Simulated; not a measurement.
Geometry relaxation of GdIn3 (part 2 of 2)

The same run, continued: GdIn3 (Pm-3m, 8 atoms in the cell); DFT PBE, scalar-relativistic, plane waves, PAW, spin-polarised; cutoff 420 eV, 8×8×4 k-mesh, Gaussian smearing of 0.05 eV, collinear spins. The structure was built on a prototype by a generator; it need not be a known phase. It belongs to a series of runs on one base structure; here: volume × 1.040.

Geometry of the input (Å; fractional positions):
```
4.7355  0.0000  0.0000
0.0000  4.7355  4.7355
0.0000  0.0000  9.4711
Gd 0.0000  0.0000  0.0000
In 0.0000  0.5000  -0.0000
In 0.5000  0.5000  0.7500
In 0.5000  -0.0000  0.2500
Gd 0.0000  -0.0000  0.5000
In 0.0000  0.5000  0.5000
In 0.5000  0.5000  0.2500
In 0.5000  0.0000  0.7500
```

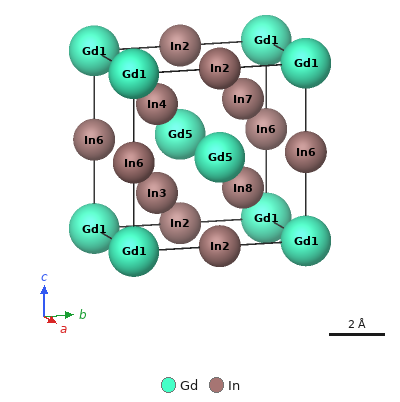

*The geometry at step 1 of the log (spheres-only view of the reduced cell, seen slightly off an axis; atoms are numbered from 1 in the order of the input).*

## Output, continued
```
relax step   2: F+E_penalty+E_count = -52255.05027298 eV  Δ(F+E_penalty+E_count) = -3.347e-9 eV  max|allowed force component| = 2.524e-29 eV/Å  Δτ_max = 0.0000 Å  P = -1.874 GPa  Ω = 212.391 Å³  fix = [volume]  reactions: volume -1.874 GPa  stress off target by 6.41e-2 GPa on what of the cell is left free  SCF on the basis re-selected at this cell (its energy is not comparable with the rows above)  (5 SCF iters)
basis re-selected at this cell: Δ(F+E_penalty+E_count) = -3.347e-9 eV, ΔP = +0.000 GPa vs the last step (what re-selecting the basis moved, of the pressure what is left beyond the Pulay correction that the steps carried, after the strain that the cell walked since its last selection, with what the two solves' SCF thresholds leave and, on support functions, any second-order correction that the steps lacked; it is no measure of the basis error at this ecutwfc). This SCF's stress stands 6.41e-2 GPa from its target on what of the cell is left free (relax.cell.stress_tol is 1.00e-1 GPa) and its largest allowed force component is 2.52e-29 eV/Å (relax.f_tol is 1.00e-2 eV/Å): within both
SCF converged after 5 iterations
Magnetization: 0.0000 μB (57.0000 up, 57.0000 down)
Absolute magnetization: 14.5962 μB (∫|ρ↑−ρ↓|, with the PAW one-centre terms)
Spin contamination: 7.1141 ħ² per cell (⟨S²⟩ above its minimum at these occupations)
Per-site moments (μB) at R_I (Å): [(7.049077613372444, 1.3812675703704773), (2.196109896218708e-15, 1.3812675703704769), (-2.846165538345007e-17, 1.3812675703704773), (-1.1684099493249287e-16, 1.381267570370477), (-7.049077613372447, 1.381267570370477), (-2.5613214270558458e-15, 1.381267570370477), (2.846165538345078e-17, 1.3812675703704769), (9.450258969029661e-17, 1.381267570370477)]
Free energy (F): -52255.050273 eV
Harris-Foulkes:  -52255.050273 eV  (|F-HF|=7.28e-12)
Internal energy: -52255.045498 eV  (E = F + TS)
E sigma→0 (E₀):  -52255.047886 eV
Entropy (-TS):   -0.004775 eV (-0.597 meV/atom)
Fermi energy:    11.389405 eV
--- Per-component energies (eV) ---
  E_band       = -138.540416
  E_kinetic    = 2254.793698
  E_local      = -10457.027769  (includes V_loc(G=0)·N_el)
  E_nonlocal   = 2778.206436
  E_hartree    = 4201.782080
  E_xc         = -1760.312735
  E_vxc        = -1103.834475  (∫ρ·V_xc dr)
  E_paw        = -37819.956909  (= ΣΔE_a)
  E_vpaw       = -2014.242556  (= ΣTr[D̂ρ^β])
  E_aug_tail   = 0.000153  (compensation charges beyond the density's cutoff)
  E_ewald      = -11452.530452
  E_smearing   = -0.004775  (= −TS)
  E_closure    = 0.000000  (closes the sum)
  Σ components = -52255.050273   (vs F -52255.050273, Δ=0.00e0)
--- Forces (eV/Å), atoms counted from 1 ---
  atom   1  Gd     0.00000000     0.00000000     0.00000000
  atom   2  In     0.00000000     0.00000000    -0.00000000
  atom   3  In    -0.00000000    -0.00000000     0.00000000
  atom   4  In    -0.00000000    -0.00000000    -0.00000000
  atom   5  Gd     0.00000000     0.00000000     0.00000000
  atom   6  In    -0.00000000    -0.00000000     0.00000000
  atom   7  In     0.00000000     0.00000000    -0.00000000
  atom   8  In     0.00000000     0.00000000     0.00000000
  max |Σ_I F_I| component: 1.01e-28 eV/Å
--- Stress (GPa, compression-positive) ---
       -1.938522       0.000000      -0.000000
       -0.000000      -1.842328       0.000000
       -0.000000       0.000000      -1.842328
  P = ⅓ Tr σ = -1.8744 GPa (-18.744 kbar)
--- Band table (eV; the first three rows and the last of 90) ---
  k-point 0 ↑: bands = ["-33.8287", "-30.7369", "-11.2805", "-11.2805", "-11.2632", "-9.0178", "-9.0178", "-8.9980", "-3.1971", "-3.1971", "-3.1950", "-3.1903", "-3.0588", "-3.0588", "-3.0385", "-3.0263", "-3.0184", "-2.9800", "-2.9694", "-2.9675", "-2.9618", "-2.9618", "-2.9349", "-2.9259", "-2.9259", "-2.9189", "-2.9189", "-2.9037", "-2.8697", "-2.8693", "-2.8607", "-2.8505", "-2.8057", "-2.8057", "-2.7197", "-2.7089", "-2.7089", "-2.6995", "2.6711", "5.3093", "6.2381", "6.2381", "6.7280", "6.7280", "6.7340", "6.7364", "6.7402", "6.7612", "6.7612", "8.0350", "8.5791", "8.5793", "10.1467", "10.1467", "10.1475", "11.1754", "11.1754", "11.8021", "11.8021", "11.8517", "11.8716", "11.9594", "11.9594", "11.9931", "12.6449", "13.4017", "13.6207", "13.6742", "13.6742", "13.8140", "14.0177", "14.1621", "14.1621", "14.1837", "15.0060", "15.0754", "15.4008", "15.4033"]
  k-point 1 ↑: bands = ["-33.8287", "-30.7369", "-11.2823", "-11.2805", "-11.2633", "-9.0216", "-9.0179", "-8.9981", "-3.1813", "-3.1745", "-3.1728", "-3.1546", "-3.0812", "-3.0751", "-3.0270", "-3.0248", "-3.0218", "-3.0079", "-3.0062", "-2.9643", "-2.9558", "-2.9308", "-2.9294", "-2.9269", "-2.9151", "-2.9119", "-2.8964", "-2.8918", "-2.8769", "-2.8645", "-2.8638", "-2.8394", "-2.8205", "-2.7870", "-2.7505", "-2.7344", "-2.7234", "-2.7222", "2.9127", "4.6176", "6.3975", "6.4882", "6.7276", "6.7290", "6.7344", "6.7376", "6.7399", "6.7668", "6.7674", "7.8196", "8.2157", "8.9901", "10.1221", "10.1896", "10.8421", "11.1974", "11.3479", "11.6549", "11.7943", "11.8778", "11.9041", "11.9215", "11.9824", "12.0124", "12.1931", "12.6883", "13.0151", "13.4376", "13.6166", "13.8582", "14.1438", "14.1914", "14.2344", "14.6557", "14.9491", "15.0051", "16.2074", "16.4637"]
  k-point 2 ↑: bands = ["-33.8287", "-30.7369", "-11.2842", "-11.2804", "-11.2633", "-9.0254", "-9.0181", "-8.9983", "-3.1391", "-3.1367", "-3.1295", "-3.1276", "-3.1086", "-3.1066", "-3.0774", "-3.0729", "-3.0036", "-3.0033", "-2.9578", "-2.9535", "-2.9491", "-2.9431", "-2.9262", "-2.9244", "-2.9026", "-2.9023", "-2.8949", "-2.8946", "-2.8733", "-2.8723", "-2.8424", "-2.8423", "-2.8033", "-2.8019", "-2.7615", "-2.7605", "-2.7532", "-2.7528", "3.5957", "3.6190", "6.6669", "6.6911", "6.7267", "6.7321", "6.7346", "6.7392", "6.7395", "6.9690", "7.0027", "7.2442", "7.3795", "10.3248", "10.4268", "10.4889", "10.7017", "10.7033", "11.0284", "11.5834", "11.7741", "11.8328", "11.9134", "11.9375", "11.9754", "12.1047", "12.1113", "12.2619", "12.8000", "13.1232", "14.0633", "14.0845", "14.2255", "14.4505", "14.6133", "14.6172", "14.9595", "15.0640", "15.8853", "16.0536"]
  k-point 44 ↓: bands = ["-33.8283", "-30.7363", "-11.2889", "-11.2819", "-11.2819", "-9.0357", "-9.0219", "-9.0219", "-3.0695", "-3.0679", "-3.0673", "-3.0673", "-3.0264", "-3.0260", "-2.9803", "-2.9803", "-2.9635", "-2.9635", "-2.9494", "-2.9476", "-2.9457", "-2.9456", "-2.9442", "-2.9442", "-2.9428", "-2.9428", "-2.9279", "-2.9272", "-2.8850", "-2.8850", "-2.8779", "-2.8779", "-2.8766", "-2.8765", "-2.8166", "-2.8166", "-2.8133", "-2.8100", "5.3171", "5.3171", "6.2273", "6.2298", "6.2298", "6.2525", "6.7314", "6.7340", "6.7385", "6.7385", "6.7721", "6.7721", "6.7971", "7.9452", "8.1067", "10.9875", "11.1887", "11.1887", "11.4062", "11.8207", "11.8324", "11.8570", "11.8570", "11.8720", "11.9213", "11.9213", "12.6777", "12.6777", "13.3499", "13.4631", "13.6801", "13.6969", "14.1619", "14.1683", "14.1683", "14.1968", "14.3103", "14.5328", "15.8568", "15.8568"]
--- Relaxed structure (1 steps of the walk, 1 accepted, 1 SCFs on fresh bases) ---
  F+E_penalty+E_count = -52255.05027298 eV   max|allowed force component| = 2.524e-29 eV/Å   (the final SCF, on the basis selected at the relaxed cell)
  cell:  # Å, volume = 212.3912 Å³
    - [4.7355329243, 0.0, 0.0]
    - [0.0, 4.7355329244, 4.7355329243]
    - [0.0, 1.0e-10, 9.4710658487]
  atoms:
    - { symbol: Gd, position: [0.0, 0.0, 0.0] }
    - { symbol: In, position: [0.0, 0.5000000000000001, 5.551115123125783e-17] }
    - { symbol: In, position: [0.5, 0.5, 0.7500000000000001] }
    - { symbol: In, position: [0.5, 0.0, 0.25000000000000006] }
    - { symbol: Gd, position: [0.0, 0.0, 0.5] }
    - { symbol: In, position: [0.0, 0.5000000000000001, 0.5] }
    - { symbol: In, position: [0.5, 0.5, 0.25] }
    - { symbol: In, position: [0.5, 0.0, 0.75] }
--- Löwdin populations: 8 sites ---
  site symbol       q [e]    m [muB]
     0     Gd     17.7187     7.2109
     1     In     13.0723     0.0000
     2     In     13.0758    -0.0000
     3     In     13.0758    -0.0000
     4     Gd     17.7187    -7.2109
     5     In     13.0723     0.0000
     6     In     13.0758    -0.0000
     7     In     13.0758    -0.0000
  spilling = 0.001009 (of n_electrons = 114.000000)
```

## File populations.tsv
```
# site	symbol	l	j	q_up	q_dn
# orbitals = lowdin
# n_electrons = 114.000000
# spilling = 0.001009
# projection_atom_Gd: [Kr 4d10] 4f7 5s2 5p6 5d1 6s2
0	Gd	0_5S	-	0.973157	0.976237
0	Gd	0_6S	-	0.186773	0.159186
0	Gd	1_5P	-	2.986940	2.978879
0	Gd	2_5D	-	1.322907	0.992969
0	Gd	3_4F	-	6.995028	0.146610
1	In	0_5S	-	0.591385	0.591385
1	In	1_5P	-	0.954354	0.954354
1	In	2_4D	-	4.990396	4.990396
2	In	0_5S	-	0.591385	0.591385
2	In	1_5P	-	0.956131	0.956131
2	In	2_4D	-	4.990373	4.990373
3	In	0_5S	-	0.591385	0.591385
3	In	1_5P	-	0.956131	0.956131
3	In	2_4D	-	4.990373	4.990373
4	Gd	0_5S	-	0.976237	0.973157
4	Gd	0_6S	-	0.159186	0.186773
4	Gd	1_5P	-	2.978879	2.986940
4	Gd	2_5D	-	0.992969	1.322907
4	Gd	3_4F	-	0.146610	6.995028
5	In	0_5S	-	0.591385	0.591385
5	In	1_5P	-	0.954354	0.954354
5	In	2_4D	-	4.990396	4.990396
6	In	0_5S	-	0.591385	0.591385
6	In	1_5P	-	0.956131	0.956131
6	In	2_4D	-	4.990373	4.990373
7	In	0_5S	-	0.591385	0.591385
7	In	1_5P	-	0.956131	0.956131
7	In	2_4D	-	4.990373	4.990373
```

## Trajectory as extended XYZ (Å, eV, eV/Å), 2 frames, from step=1 to step=2
```
8
Lattice="4.7355 0.0000 0.0000 0.0000 4.7355 4.7355 0.0000 0.0000 9.4711" Properties=species:S:1:pos:R:3:forces:R:3 step=1 energy=-52255.05027 pressure_GPa=-1.87
Gd    0.0000    0.0000    0.0000    0.0000   0.0000   0.0000
In    0.0000    2.3678    2.3678    0.0000   0.0000   0.0000
In    2.3678    2.3678    9.4711    0.0000   0.0000   0.0000
In    2.3678    0.0000    2.3678    0.0000   0.0000   0.0000
Gd    0.0000    0.0000    4.7355    0.0000   0.0000   0.0000
In    0.0000    2.3678    7.1033    0.0000   0.0000   0.0000
In    2.3678    2.3678    4.7355    0.0000   0.0000   0.0000
In    2.3678    0.0000    7.1033    0.0000   0.0000   0.0000
8
Lattice="4.7355 0.0000 0.0000 0.0000 4.7355 4.7355 0.0000 0.0000 9.4711" Properties=species:S:1:pos:R:3:forces:R:3 step=2 energy=-52255.05027 pressure_GPa=-1.87
Gd    0.0000    0.0000    0.0000    0.0000   0.0000   0.0000
In    0.0000    2.3678    2.3678    0.0000   0.0000   0.0000
In    2.3678    2.3678    9.4711    0.0000   0.0000   0.0000
In    2.3678    0.0000    2.3678    0.0000   0.0000   0.0000
Gd    0.0000    0.0000    4.7355    0.0000   0.0000   0.0000
In    0.0000    2.3678    7.1033    0.0000   0.0000   0.0000
In    2.3678    2.3678    4.7355    0.0000   0.0000   0.0000
In    2.3678    0.0000    7.1033    0.0000   0.0000   0.0000
```

## Results in brief

```csv
quantity,value
outcome,converged
space group (tolerance 0.01 Å),Pm-3m (221)
electrons treated,114
free energy,−52255.0503 eV
Fermi energy,11.389 eV
gap on the k-point mesh,none (metallic)
net moment of the cell,0.00 μB
integrated absolute moment,14.60 μB
pressure,−1.87 GPa
final volume,212.39 Å³
largest force (length of the vector) at the end,under 0.001 eV/Å
final cell,"a = 4.736 Å, b = 6.697 Å, c = 9.471 Å, α = 45.00°, β = 90.00°, γ = 90.00°"
hardware,"2 threads of Arm Neoverse V2, 24 GiB of memory available, shared host"
wall time,77 s (CPU time 2.5 min)
peak memory,1.2 GiB
```
